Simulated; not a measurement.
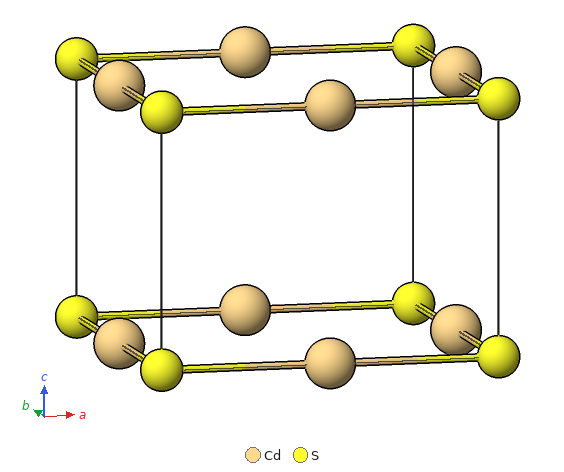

The crystal in a ball-and-stick representation, seen slightly off an axis. One conventional unit cell is framed, with atoms on its boundary repeated. Cell: a = 5.21 Å, b = 5.21 Å, c = 3.91 Å, α = 90.00°, β = 90.00°, γ = 90.00°.

It derives from a random cell made by a generator, so it need not be a real form of the compound. Earlier steps of the study may have refined or changed the cell and positions. A calculation with the program used it as input.

In words:

Answer. The material is Cd$_{2}$S. Space group: P4/mmm (No. 123). Lattice: primitive tetragonal. One cell contains 2 Cd, 1 S, 3 atoms in all. The neighbours of Cd are two S in a linear arrangement at about 2.6 Å. Around each S lie four Cd in a square planar arrangement at about 2.6 Å. The contacts within bonding distance build Cd2S layers parallel to (001).

Method used: DFT PBE, scalar-relativistic, plane waves, PAW. It ran with a plane-wave cutoff of 420 eV, 10×10×12 k-mesh, Gaussian smearing of 0.1 eV, no spin polarisation.

Metal or not?

Answer. No gap: in this calculation bands cross the Fermi level.

What net charge does each kind of atom have (Bader)?

Answer. Cd +0.37 e; S -0.73 e.

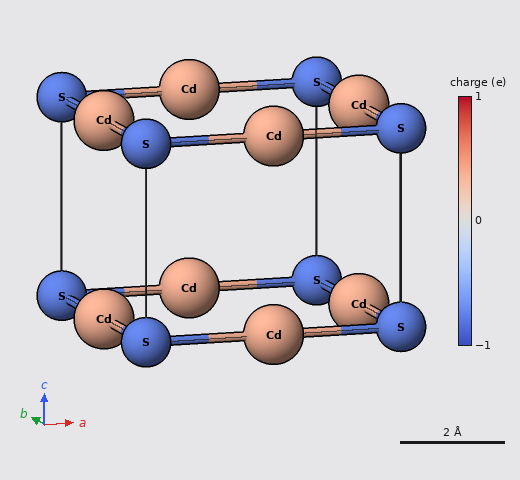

The atoms coloured by those charges. The run's cell of 3 atoms is drawn.

Is the structure in equilibrium?

Answer. Yes. All forces vanish to within 0.01 eV/Å. The pressure is 0.0 GPa, close to zero.

The PBE single point behind this (3 atoms in its input) took 83 s on one thread of Intel Xeon Platinum 8259CL (Skylake/Cascade Lake), with a peak memory of 0.73 GiB. The command was `dft run input.yaml --threads 1 --pin off --max-ram 2560MiB --backend cpu --events-out ev --progress --plain --runs-dir out`. The host was shared, so the time is rough. The program was a development build.
